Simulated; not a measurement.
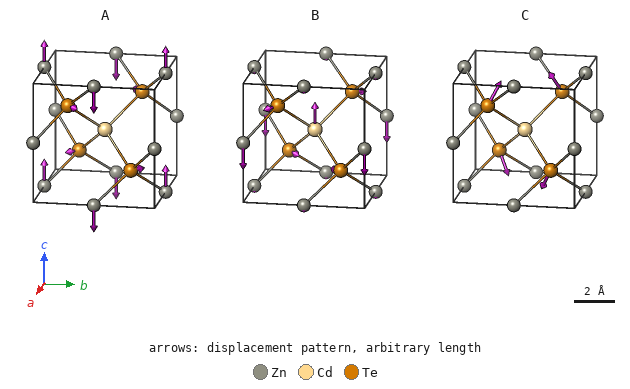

Three optical modes of solid Zn₃CdTe₄ (a generated structure) at the zone centre, in no order (one member of each degenerate set). The purple arrows are the displacements of the atoms (eigenvector over the root of the mass), of arbitrary overall length and sign. The picture is a ball-and-stick view of the cell of the calculation, seen slightly off an axis.

Method: DFT PBE, scalar-relativistic, plane waves, PAW. (plane-wave cutoff 420 eV; k-point mesh 4 × 4 × 4; occupations fixed; no spin polarisation)

Frequencies are those without the non-analytic (LO–TO) term.

**Rank the modes by frequency, softest first.**

B (44 cm⁻¹), C (127 cm⁻¹), A (151 cm⁻¹). B, T₂: It mainly bends the Te–Zn, Cd–Te bonds; the kinetic energy is shared as Te 45 %, Cd 34 %, Zn 21 %. C, E: The Zn and Cd atoms stay at rest; atoms of one kind move against one another, with no net shift of their sublattice; it stretches the shortest Te–Zn bonds (2.69 Å). A, T₁: The Cd atoms stay at rest; atoms of one kind move against one another, with no net shift of any sublattice; of the bonds it mainly stretches Te–Zn, some lengthening while others shorten; the kinetic energy is shared as Te 50 %, Zn 50 %.

Run time: the PBE phonon run behind this took 4.7 min on 4 threads of Arm Neoverse V1, with a peak memory of 3 GiB. The command was `dft run input.yaml --threads 4 --pin off --max-ram 8192MiB --backend cpu --events-out ev --progress --plain --runs-dir out`. The host was shared, so the time is rough. The program was a development build.
